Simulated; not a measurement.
## Run report: CaSe, Wannier-function calculation

CaSe (P6₃/mmc, 4 atoms in the cell), computed with maximally localised Wannier functions of r2SCAN bands, plane waves, PAW, no spin polarisation.

The structure was built on a prototype by a generator. The geometry comes from this level: r2SCAN. It belongs to a series of runs on one base structure; here: anion s p. Figures and captions count atoms from 1; the log counts them from 0 in places.

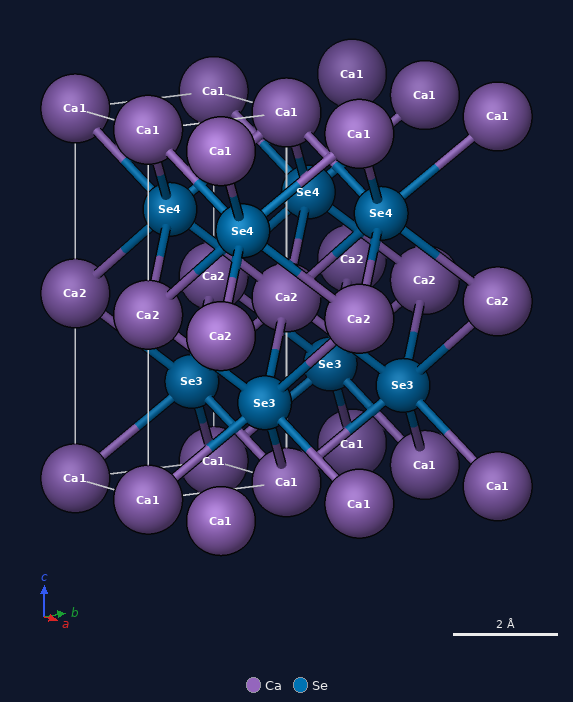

Figure 1. The input geometry (ball-and-stick view of the cell of the calculation, repeated 2 × 2 × 1, seen slightly off an axis; atoms are numbered from 1 in the order of the input). An atom can appear more than once, as a periodic image.

Summary

```json
{"quantity": "outcome", "value": "converged"}
{"quantity": "space group (tolerance 0.01 Å)", "value": "P6₃/mmc (194)"}
{"quantity": "electrons treated", "value": "52"}
{"quantity": "free energy", "value": "−14608.5909 eV"}
{"quantity": "total spread of the Wannier functions", "value": "13.962 Å²"}
{"quantity": "Fermi energy", "value": "6.679 eV"}
{"quantity": "gap on the k-point mesh", "value": "2.68 eV"}
{"quantity": "hardware", "value": "4 threads of Arm Neoverse V1, 24 GiB of memory available, shared host"}
{"quantity": "wall time", "value": "8.4 s (CPU time 32 s)"}
{"quantity": "peak memory", "value": "0.65 GiB"}
```

Input
```yaml
crystal:
  lattice:
    - [4.131682178, 0.0, 0.0]
    - [-2.065841089, 3.5781417265, 0.0]
    - [0.0, 0.0, 7.1625032105]
  atoms:
    - { symbol: Ca, position: [0.0, 0.0, 0.0] }
    - { symbol: Ca, position: [0.0, 0.0, 0.5] }
    - { symbol: Se, position: [0.3333333333, 0.6666666667, 0.25] }
    - { symbol: Se, position: [0.6666666667, 0.3333333333, 0.75] }
kpoints:
  mp_grid: { grid: [6, 6, 4] }
  band_path:
    path:
      - [[0.0, 0.0, 0.0], [0.5, -9.722339800899e-18, 0.0], [0.3333333333333, 0.3333333333333, 0.0], [0.0, 0.0, 0.0], [0.0, 0.0, 0.5], [0.5, -9.722339800899e-18, 0.5], [0.3333333333333, 0.3333333333333, 0.5], [0.0, 0.0, 0.5]]
      - [[0.5, -9.722339800899e-18, 0.5], [0.5, -9.722339800899e-18, 0.0]]
      - [[0.3333333333333, 0.3333333333333, 0.5], [0.3333333333333, 0.3333333333333, 0.0]]
    npoints: 10
hamiltonian:
  xc: r2scan
scf:
  occupations: { method: fixed }
  n_extra_bands: 6
output:
  forces: false
  stress: false
  eigenvalues: true
  wannier:
    kmesh: [6, 6, 2]
    projections: [{ species: Se, l: s, shell: 4 }, { species: Se, l: p, shell: 4 }]
    minimise: true
    write_hr: true
    conv_tol: 1.0e-08
    max_iter: 3000
  write_density: true
  write_potential: true
  elf: true
  volumetric_format: npy
```

File wannier.win
```
! dft wannier90 interface
! projections by site (counted from 0) and shell: 2 4S, 3 4S, 2 4P, 3 4P
! states of the run's bands (counted from 1): 19-26
! their least projectability: 0.9183
num_bands = 8
num_wann  = 8
num_iter  = 2000
conv_tol = 1e-8
conv_window = 5
guiding_centres = true
shell_list = 2 1
write_hr = true

begin unit_cell_cart
Ang
        4.131682177993407                      0.0                      0.0
      -2.0658410889967036       3.5781417265057094                      0.0
                      0.0                      0.0             7.1625032105
end unit_cell_cart

begin atoms_frac
Ca                       0.0                      0.0                      0.0
Ca                       0.0                      0.0                      0.5
Se        0.3333333333333333       0.6666666666666667                     0.25
Se        0.6666666666666667       0.3333333333333333                     0.75
end atoms_frac

mp_grid = 6 6 2
```

Launched with:
```bash
dft run input.yaml --threads 4 --pin off --max-ram 3686MiB --backend cpu --events-out ev --progress --plain --runs-dir out
```

What the program printed
```
scf.n_extra_bands = 6 over 26 filled bands (N_el = 52.0): the run solves 32 bands
Engine: dft, aarch64-unknown-linux-gnu
Pseudopotentials: kind: paw
Pseudopotential: Ca, paw, valence charge 10, recommended cutoff 500 eV (meta_gga), Ca.paw
Pseudopotential: Se, paw, valence charge 16, recommended cutoff 500 eV (meta_gga), Se.paw
Functional definition: r2SCAN
  parameter k0 = 0.174
  parameter k1 = 0.065
  parameter a1 = 4.9479
  exchange = r2scan_x(k0 = k0, k1 = k1, a1 = a1)
  correlation = r2scan_c
Crystal: 4 atoms, lattice volume = 105.889 Å³
Basis set: ecut = 500 eV, 2649 PW (Γ), exchange–correlation on 128×128×216 points (64 copies of the dense FFT grid, shifted against one another)
Bands: 32, of which v1, the nominal top of the filled ones, is band 26 counted from 1 (25 counted from 0)
Symmetry: 24 space group operations
Space group: P63/mmc (ITA 194), of the structure as read, at distance tolerance 4.7e-5 Å
k-points: 21 of 144
Non-local potential: Ca, projectors of the file, l = 0: 3, l = 1: 2, l = 2: 2
Non-local potential: Se, projectors of the file, l = 0: 2, l = 1: 2, l = 2: 3, l = 3: 1
PAW form: soft (Blöchl's): semilocal exchange-correlation on the pseudo side does not see the compensation charge
PAW frozen core: Ca, regenerated for the run's functional (the file was generated under x = pbe(κ = 0.804, μ = 0.2195149727645171), c = pbe(β = 0.06672455060314922))
PAW frozen core: Se, regenerated for the run's functional (the file was generated under x = pbe(κ = 0.804, μ = 0.2195149727645171), c = pbe(β = 0.06672455060314922))
PAW one-centre angular grid: Ca, 302 points (default); XC on 160 Gauss nodes
PAW one-centre angular grid: Se, 590 points (default); XC on 160 Gauss nodes
Initial density: superposition of atomic densities (neutral atoms: chi_scale 0, normalization atom), corrected by the library's trained network
Initial wavefunctions: pseudopotential atomic-orbital guess
Functional: x = r2scan, c = r2scan; τ floored in thin density (d = 2e-4 eV/Å³)
SCF iter   1: F=—  HF=-14608.516061 eV  |F-HF|=—  |Δ(HF+E_count)|=         —  Δρ=5.61e-3  dr2=5.26e-2  dr2_τ=1.74e-2  ethr=1.77e-3  ⟨swp⟩=4.4  Hψ=2603  notcnv=0  defer=74
preconditioner: auto → Resta (q_TF=auto, 2.423 Å⁻¹)  ε∞=3.4  [insulator: Δε(μ)=2.824 eV  Ē_g=9.236 eV  n_scr=22 (ndim 8)  ℏωp=14.4 eV  f_vac=0.013  ε∞_Penn≈3.4]
SCF iter   2: F=—  HF=-14608.592854 eV  |F-HF|=—  |Δ(HF+E_count)|=   7.68e-2  Δρ=2.44e-3  dr2=9.50e-3  dr2_τ=3.50e-4  ethr=1.01e-4  ⟨swp⟩=3.9  Hψ=1463  notcnv=0  defer=81
SCF iter   3: F=—  HF=-14608.590850 eV  |F-HF|=—  |Δ(HF+E_count)|=   2.00e-3  Δρ=7.89e-4  dr2=7.80e-4  dr2_τ=4.43e-5  ethr=1.83e-5  ⟨swp⟩=3.2  Hψ=1077  notcnv=0  defer=82
SCF iter   4: F=—  HF=-14608.590880 eV  |F-HF|=—  |Δ(HF+E_count)|=   2.94e-5  Δρ=3.40e-4  dr2=8.40e-5  dr2_τ=7.96e-6  ethr=1.50e-6  ⟨swp⟩=3.0  Hψ=1191  notcnv=0  defer=82
SCF iter   5: F=—  HF=-14608.590906 eV  |F-HF|=—  |Δ(HF+E_count)|=   2.61e-5  Δρ=4.83e-5  dr2=3.24e-6  dr2_τ=1.78e-7  ethr=1.62e-7  ⟨swp⟩=3.0  Hψ=1215  notcnv=0  defer=76
SCF iter   6: F=—  HF=-14608.590907 eV  |F-HF|=—  |Δ(HF+E_count)|=   9.72e-7  Δρ=8.81e-6  dr2=1.17e-7  dr2_τ=6.60e-9  ethr=6.24e-9  ⟨swp⟩=2.0  Hψ=914  notcnv=0  defer=78
SCF iter   7: F=-14608.590907 eV  HF=-14608.590907 eV  |F-HF|=4.38e-9  |Δ(HF+E_count)|=   5.43e-8  Δρ=2.25e-6  dr2=8.32e-9  dr2_τ=8.99e-11  ethr=1.92e-10  ⟨swp⟩=10.4  Hψ=2980  notcnv=0
SCF 1 converged in 7 iterations: F = -14608.590907 eV  dr2 = 8.32e-9
  greatest PAW one-centre occupation: 1.000 electrons in one spin orbital (limit 2), on the Se atom at site 3 (counted from 0), in its partial waves of l = 2
NSCF: frozen V_eff on 93 k-points
NSCF: frozen V_eff on 18 k-points
the Wannier pass solved 18 of the 72 points of its mesh, and has the states at the others by symmetry: states obtained by the crystal's operations at points that were solved too leave a residual of 3.34e-13 eV (read by the count's bands and the next), within 8.33e-6 eV
SCF converged after 7 iterations
Free energy (F): -14608.590907 eV
Harris-Foulkes:  -14608.590907 eV  (|F-HF|=4.38e-9)
Internal energy: -14608.590907 eV  (E = F + TS)
E sigma→0 (E₀):  -14608.590907 eV
Fermi energy:    6.678847 eV
--- Per-component energies (eV) ---
  E_band       = -1078.310304
  E_kinetic    = 796.647774
  E_local      = -6484.878834  (includes V_loc(G=0)·N_el)
  E_nonlocal   = -1066.495450
  E_hartree    = 2976.449354
  E_xc         = -473.453307
  E_vxc        = -603.336302  (∫ρ·V_xc dr)
  E_paw        = -5576.530465  (= ΣΔE_a)
  E_vpaw       = 293.278424  (= ΣTr[D̂ρ^β])
  E_aug_tail   = -0.000422  (compensation charges beyond the density's cutoff)
  E_vtau       = 33.573617  (kinetic-family band-sum trace: ∫τ·v_τ [+ j·A + Jᵃ·Aᵃ] dr)
  E_ewald      = -4776.358685
  E_core_change = -3.970871  (= ΣΔE_core)
  E_smearing   = -0.000000  (= −TS)
  E_closure    = 0.000000  (closes the sum)
  Σ components = -14608.590907   (vs F -14608.590907, Δ=0.00e0)
--- Band table (eV; the first three rows and the last of 21) ---
  k-point 0: bands = ["-39.9390", "-39.9390", "-39.9389", "-39.9389", "-39.9380", "-39.9380", "-39.9274", "-39.9274", "-39.9274", "-39.9274", "-34.8762", "-34.8611", "-15.1503", "-14.9855", "-14.9855", "-14.9628", "-14.9628", "-14.9328", "-5.5519", "-4.9379", "3.3031", "5.6283", "5.6283", "6.3115", "6.6788", "6.6788", "9.6032", "10.6128", "10.9787", "10.9787", "11.0908", "11.0908"]
  k-point 1: bands = ["-39.9390", "-39.9390", "-39.9389", "-39.9389", "-39.9380", "-39.9380", "-39.9274", "-39.9274", "-39.9274", "-39.9274", "-34.8740", "-34.8633", "-15.1192", "-14.9822", "-14.9822", "-14.9661", "-14.9661", "-14.9655", "-5.4690", "-5.0361", "3.6241", "5.6292", "5.7489", "5.7489", "6.4774", "6.4774", "10.0595", "11.1327", "11.1327", "11.2654", "11.4086", "11.4086"]
  k-point 2: bands = ["-39.9390", "-39.9390", "-39.9390", "-39.9390", "-39.9380", "-39.9380", "-39.9274", "-39.9274", "-39.9274", "-39.9274", "-34.8687", "-34.8687", "-15.0431", "-15.0431", "-14.9742", "-14.9742", "-14.9742", "-14.9742", "-5.2601", "-5.2601", "4.4916", "4.4916", "6.0758", "6.0758", "6.0758", "6.0758", "10.8220", "10.8220", "11.5102", "11.5102", "11.5102", "11.5102"]
  k-point 20: bands = ["-39.9391", "-39.9391", "-39.9390", "-39.9390", "-39.9379", "-39.9379", "-39.9273", "-39.9273", "-39.9272", "-39.9272", "-34.8629", "-34.8629", "-15.0353", "-15.0353", "-15.0266", "-15.0266", "-15.0150", "-15.0150", "-4.8670", "-4.8670", "4.2466", "4.2466", "4.5892", "4.5892", "5.2502", "5.2502", "10.9361", "10.9361", "12.0261", "12.0261", "12.4626", "12.4626"]
Wannier search: line search 1 of at most 3000: gauge-dependent spread (as the search counts it) 4.5091178 Å², largest recent change 1.0e-1 Å² and fall left 6.4e-4 Å² against conv_tol 1.0e-8 Å², 0 stops escaped
```

File rho_z.tsv
```
# z_ang	rho[e/angstrom^3]
# format = dft-planar-average/11
# lattice	4.131682178	0.000000000	0.000000000
# lattice	-2.065841089	3.578141727	0.000000000
# lattice	0.000000000	0.000000000	7.162503210
# sites	4
# site	20	0.000000000	0.000000000	0.000000000
# site	20	0.000000000	0.000000000	3.581251605
# site	34	-0.000000000	2.385427818	1.790625803
# site	34	2.065841089	1.192713909	5.371877408
0.000000	5.752044e-1
0.132639	5.523714e-1
0.265278	4.879049e-1
0.397917	3.962681e-1
0.530556	3.026719e-1
0.663195	2.318419e-1
0.795834	1.964979e-1
0.928473	1.946472e-1
1.061112	2.224606e-1
1.193751	2.913017e-1
1.326389	4.325269e-1
1.459028	6.872364e-1
1.591667	1.034888e0
1.724306	1.311389e0
1.856945	1.311389e0
1.989584	1.034888e0
2.122223	6.872364e-1
2.254862	4.325269e-1
2.387501	2.913017e-1
2.520140	2.224606e-1
2.652779	1.946472e-1
2.785418	1.964979e-1
2.918057	2.318419e-1
3.050696	3.026719e-1
3.183335	3.962681e-1
3.315974	4.879049e-1
3.448613	5.523714e-1
3.581252	5.752044e-1
3.713891	5.523714e-1
3.846530	4.879049e-1
3.979168	3.962681e-1
4.111807	3.026719e-1
4.244446	2.318419e-1
4.377085	1.964979e-1
4.509724	1.946472e-1
4.642363	2.224606e-1
4.775002	2.913017e-1
4.907641	4.325269e-1
5.040280	6.872364e-1
5.172919	1.034888e0
5.305558	1.311389e0
5.438197	1.311389e0
5.570836	1.034888e0
5.703475	6.872364e-1
5.836114	4.325269e-1
5.968753	2.913017e-1
6.101392	2.224606e-1
6.234031	1.946472e-1
6.366670	1.964979e-1
6.499308	2.318419e-1
6.631947	3.026719e-1
6.764586	3.962681e-1
6.897225	4.879049e-1
7.029864	5.523714e-1
```

File v_z.tsv
```
# z_ang	v_es[eV]	v_tot[eV]
# format = dft-planar-average/11
# xc	r2scan
# density_cutoff_ev	2000
# datasets	Ca=:simpson_from_first_knot:soft:shift=0	Se=:simpson_from_first_knot:soft:shift=0
# lattice	4.131682178	0.000000000	0.000000000
# lattice	-2.065841089	3.578141727	0.000000000
# lattice	0.000000000	0.000000000	7.162503210
# sites	4
# site	20	0.000000000	0.000000000	0.000000000
# site	20	0.000000000	0.000000000	3.581251605
# site	34	-0.000000000	2.385427818	1.790625803
# site	34	2.065841089	1.192713909	5.371877408
0.000000	2.116112e-1	-9.286346e0
0.132639	5.168327e-1	-9.003190e0
0.265278	1.378945e0	-8.114694e0
0.397917	2.645631e0	-6.663662e0
0.530556	4.075903e0	-5.017671e0
0.663195	5.387169e0	-3.488258e0
0.795834	6.274478e0	-2.485156e0
0.928473	6.507430e0	-2.262626e0
1.061112	6.281447e0	-2.786186e0
1.193751	6.047732e0	-3.484559e0
1.326389	5.994351e0	-3.911978e0
1.459028	6.047625e0	-4.199514e0
1.591667	6.116164e0	-4.378610e0
1.724306	6.158464e0	-4.490376e0
1.856945	6.158464e0	-4.490376e0
1.989584	6.116164e0	-4.378610e0
2.122223	6.047625e0	-4.199514e0
2.254862	5.994351e0	-3.911978e0
2.387501	6.047732e0	-3.484559e0
2.520140	6.281447e0	-2.786186e0
2.652779	6.507430e0	-2.262626e0
2.785418	6.274478e0	-2.485156e0
2.918057	5.387169e0	-3.488258e0
3.050696	4.075903e0	-5.017671e0
3.183335	2.645631e0	-6.663662e0
3.315974	1.378945e0	-8.114694e0
3.448613	5.168327e-1	-9.003190e0
3.581252	2.116112e-1	-9.286346e0
3.713891	5.168327e-1	-9.003190e0
3.846530	1.378945e0	-8.114694e0
3.979168	2.645631e0	-6.663662e0
4.111807	4.075903e0	-5.017671e0
4.244446	5.387169e0	-3.488258e0
4.377085	6.274478e0	-2.485156e0
4.509724	6.507430e0	-2.262626e0
4.642363	6.281447e0	-2.786186e0
4.775002	6.047732e0	-3.484559e0
4.907641	5.994351e0	-3.911978e0
5.040280	6.047625e0	-4.199514e0
5.172919	6.116164e0	-4.378610e0
5.305558	6.158464e0	-4.490376e0
5.438197	6.158464e0	-4.490376e0
5.570836	6.116164e0	-4.378610e0
5.703475	6.047625e0	-4.199514e0
5.836114	5.994351e0	-3.911978e0
5.968753	6.047732e0	-3.484559e0
6.101392	6.281447e0	-2.786186e0
6.234031	6.507430e0	-2.262626e0
6.366670	6.274478e0	-2.485156e0
6.499308	5.387169e0	-3.488258e0
6.631947	4.075903e0	-5.017671e0
6.764586	2.645631e0	-6.663662e0
6.897225	1.378945e0	-8.114694e0
7.029864	5.168327e-1	-9.003190e0
```

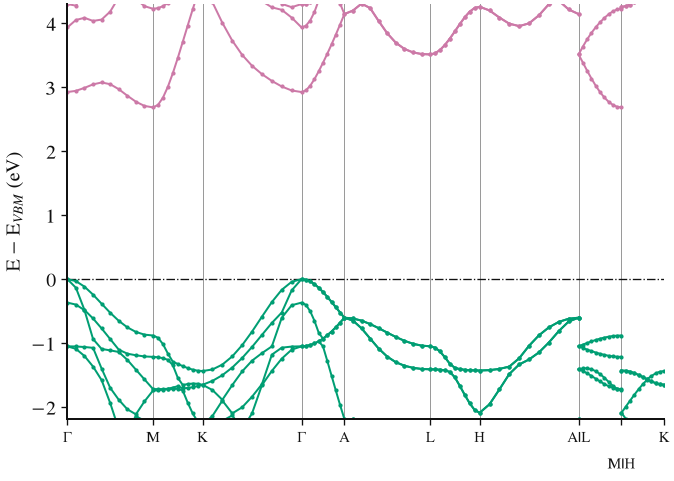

Figure 2. Band structure along Γ–M–K–Γ–A–L–H–A|L–M|H–K, with energies from the valence-band top. There is a gap of 2.68 eV on this path, indirect, from Γ to M.

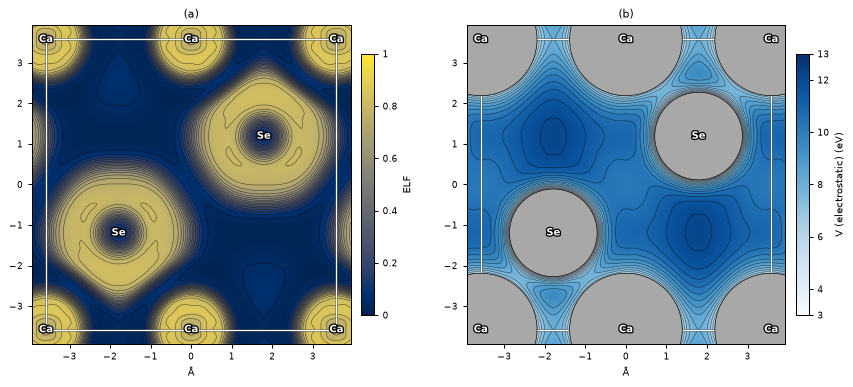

Figure 3. (a) electron localisation function; (b) electrostatic potential energy of an electron on the (110) plane of the conventional cell. Grey discs, where drawn, cover atomic cores. The strong features right at Ca lie inside the PAW spheres (semicore, d or f shells) and say nothing about bonding. Outside the cores the potential energy rises away from the atoms and is highest about 2.4 Å from the nearest atoms; outside the discs it spans about 9 eV, and its zero is arbitrary. The fields are those of the smooth PAW valence density.

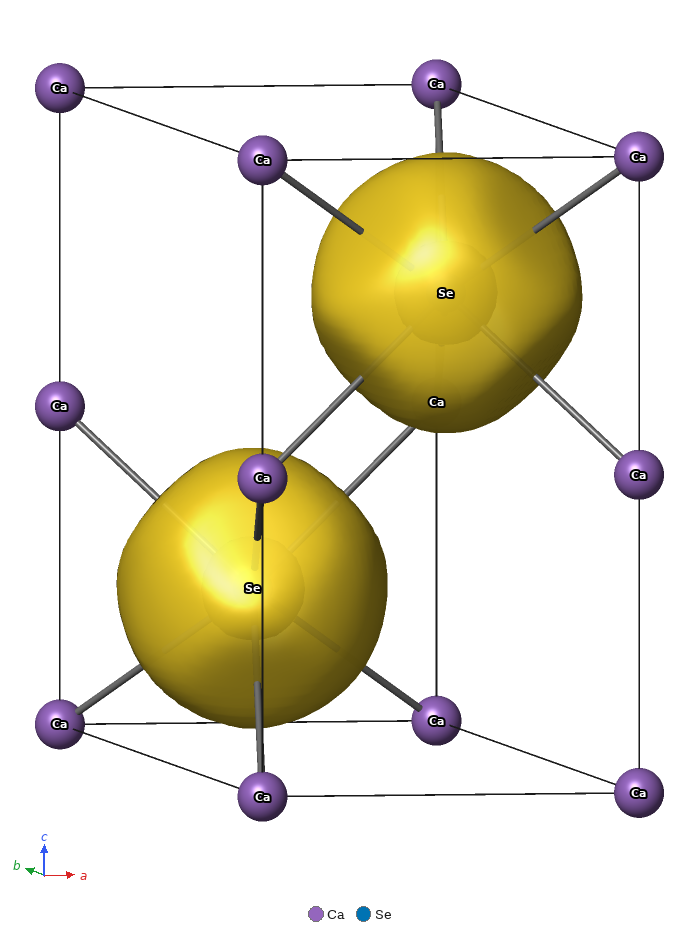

Figure 4. Isosurface of the electron localisation function at 0.65 (yellow), seen at an oblique angle. Core shells and regions of very low density are left out. Sticks mark near contacts. The outline is the cell set on symmetry axes.
